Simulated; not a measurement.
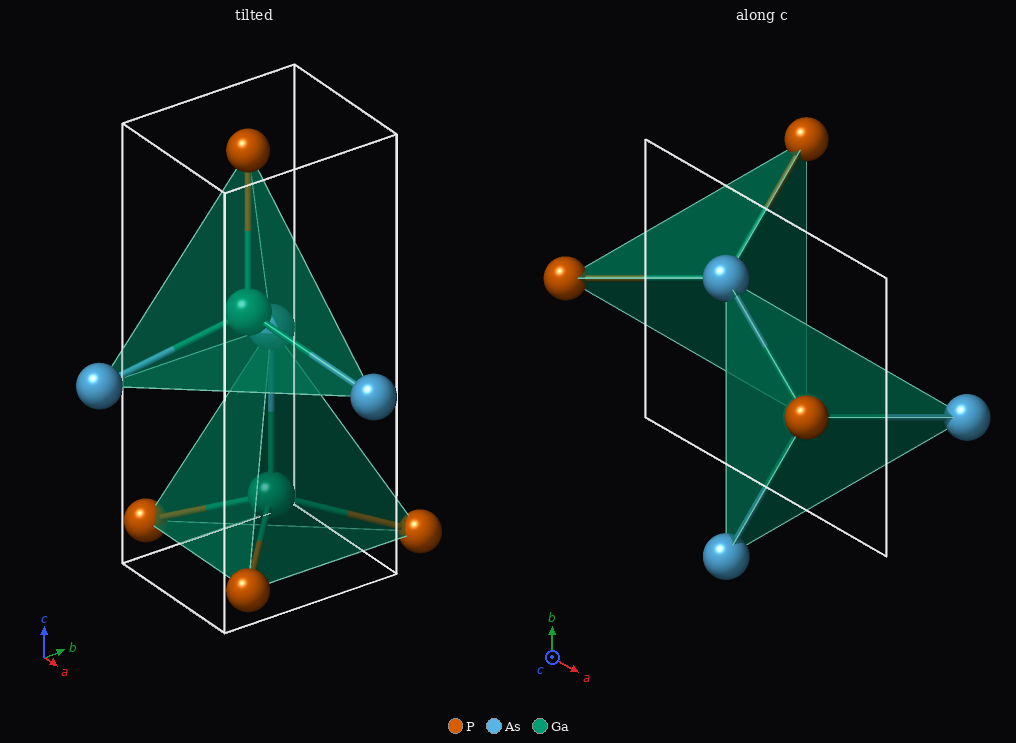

Drawn in the polyhedral manner and seen slightly off an axis and along the c axis. The frame is the conventional unit cell; atoms at its boundary are shown with their periodic copies. A few atoms beyond the faces are included.

Ga2AsP, space group P3m1 (No. 156), a = 4.059 Å, b = 4.059 Å, c = 6.691 Å, α = 90.00°, β = 90.00°, γ = 120.00°. The structure comes from a structure type filled with these elements by a generator (whether the compound takes this form wasn't checked). The cell was then strained or its atoms displaced on purpose. It went into a calculation with the program.

This one geometry was computed with an electronic-structure code (DFT, plane waves, PAW) at three levels of theory: HSE06, PBE and r2SCAN. It was relaxed with r2SCAN and then strained.

> Which level gives the highest pressure at this volume, and what does that say about its equilibrium volume?

Highest: PBE (-4.1 GPa), which points to the largest equilibrium volume. Lowest, with the smallest volume: HSE06 (-6.2 GPa) and r2SCAN (-6.6 GPa). Levels within 0.5 GPa of each other can't be told apart.

> How does the band gap change with the level of theory?

PBE: a gap of 0.25 eV, direct; r2SCAN: a gap of 0.70 eV, direct; HSE06: a gap of 1.05 eV, direct.

> Collect the results in a table.

| level | cutoff (eV) | k-mesh of the run's cell | gap (eV) | pressure (GPa) |
| --- | --- | --- | --- | --- |
| HSE06 | 420 | 6×6×4 | 1.05 | -6.2 |
| PBE | 420 | 12×12×4 | 0.25 | -4.1 |
| r2SCAN | 500 | 12×12×4 | 0.70 | -6.6 |

Gaps are taken on the k-mesh, the band path or extra points of each run.

Wall-clock times with 4 atoms in the input: PBE single point, 11 s; r2SCAN single point, 25 s; HSE06 single point, 3.2 min. They ran on 4 threads of Arm Neoverse N1. Launch command: `dft run input.yaml --threads 4 --pin off --max-ram 3686MiB --backend cpu --events-out ev --progress --plain --runs-dir out`. Each time covers all that its run computed. The hosts were shared with other jobs. The program was a development build.
